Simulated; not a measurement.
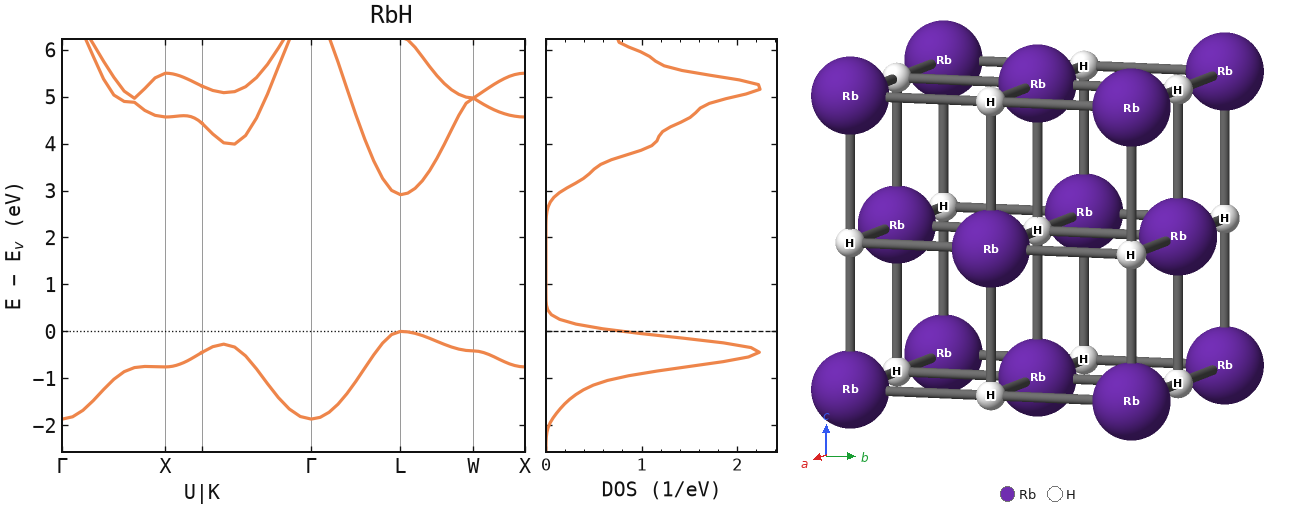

Band structure and density of states, beside the structure. Energies are counted from the top of the valence band. The DOS curve is built from the levels of the k mesh with Gaussians 0.55 eV wide, which also blur the band edges; ripples of that width can come from the mesh.

System: rocksalt RbH, space group Fm-3m (No. 225), 2 atoms in the primitive cell, relaxed with r2SCAN.

```cif
data_structure
_symmetry_space_group_name_H-M 'Fm-3m'
_symmetry_Int_Tables_number 225
_cell_length_a 6.0042
_cell_length_b 6.0042
_cell_length_c 6.0042
_cell_angle_alpha 90.000
_cell_angle_beta 90.000
_cell_angle_gamma 90.000
_cell_volume 216.46
loop_
_atom_site_label
_atom_site_type_symbol
_atom_site_symmetry_multiplicity
_atom_site_Wyckoff_symbol
_atom_site_fract_x
_atom_site_fract_y
_atom_site_fract_z
_atom_site_occupancy
Rb1 Rb 4 a 0.00000 0.00000 0.00000 1
H1 H 4 b 0.50000 0.00000 0.00000 1
```

Level of theory: PBE, built-in PAW set, no spin polarisation, no spin-orbit coupling, 8×8×8 k mesh, 420 eV cutoff, Fermi-Dirac smearing of 0.02 eV.

Is there a gap? Give its size, its kind and where the band edges lie.

Answer. The material is gapped. The gap along this path is 2.91 eV and direct: both edges lie at L.

LDA, GGA and most meta-GGA functionals understate gaps.

Cost: the PBE band structure behind this (2 atoms in its input) needed 1 s of wall time on 2 threads of Arm Neoverse V1, with a peak memory of 0.25 GiB. Launch command: `dft run input.yaml --threads 2 --pin off --max-ram 2211MiB --backend cpu --events-out ev --progress --plain --runs-dir out`. The host was shared, and the program was a development build.
